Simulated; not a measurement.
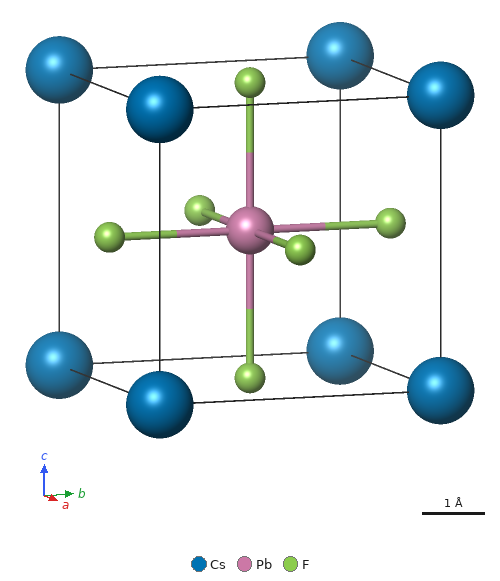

Lattice vibrations of solid CsPbF$_{3}$ (a generated structure) at a fixed volume, space group Pm-3m (No. 221), at the zone centre. The picture is a ball-and-stick view of the cell of the calculation, seen slightly off an axis. Only the shorter bonds are drawn.

These are results of DFT PBE+D3(BJ), scalar-relativistic, plane waves, PAW, not measurements.

The input:
```yaml
crystal:
  lattice:
    - [4.8694, 0.0, 0.0]
    - [0.0, 4.8694, 0.0]
    - [0.0, 0.0, 4.8694]
  atoms:
    - { symbol: Cs, position: [0.0, 0.0, 0.0] }
    - { symbol: Pb, position: [0.5, 0.5, 0.5] }
    - { symbol: F, position: [0.5, 0.5, 0.0] }
    - { symbol: F, position: [0.5, 0.0, 0.5] }
    - { symbol: F, position: [0.0, 0.5, 0.5] }
basis:
  ecutwfc: 420
kpoints:
  mp_grid: { grid: [6, 6, 6] }
hamiltonian:
  xc: pbe
  dispersion: d3bj
scf:
  occupations: { method: fixed }
output:
  eigenvalues: true
phonons:
  method: dfpt
  dielectric: true
  rigid_motions: translations
  eigenvectors: true
```

Command:
```bash
dft run input.yaml --threads 2 --pin off --max-ram 5120MiB --backend cpu --events-out ev --progress --plain --runs-dir out
```

Frequencies are those without the non-analytic (LO–TO) term.

Which optical modes does it have, at what frequencies, and is it stable there?

The calculation's cell holds 5 atoms, so there are 12 optical modes, in 4 levels. The optical modes span 3T₁u + T₂u. One level is unstable (imaginary frequency).

```tsv
level	symmetry	frequency (cm⁻¹)	activity
1	T₁u	27i	infrared-active
2	T₂u	40	silent
3	T₁u	61	infrared-active
4	T₁u	164	infrared-active
```

The modes drawn as arrows (one member of each degenerate set):

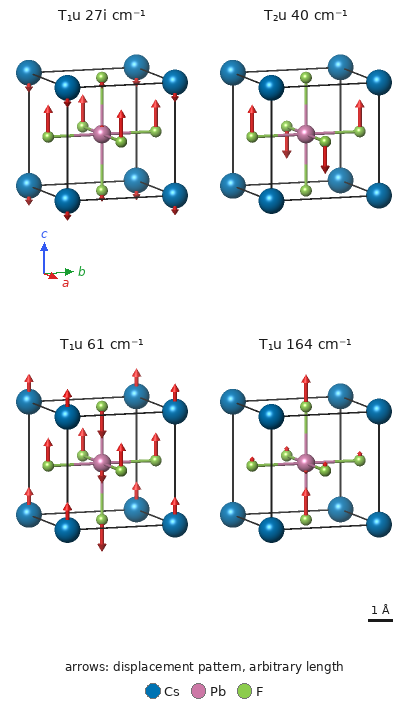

Time and hardware: the PBE+D3(BJ) phonon run behind this took 82 s of wall time on 2 threads of Intel Xeon Platinum 8375C (Ice Lake), with a peak memory of 1.4 GiB. The host was shared, and the program was a development build.
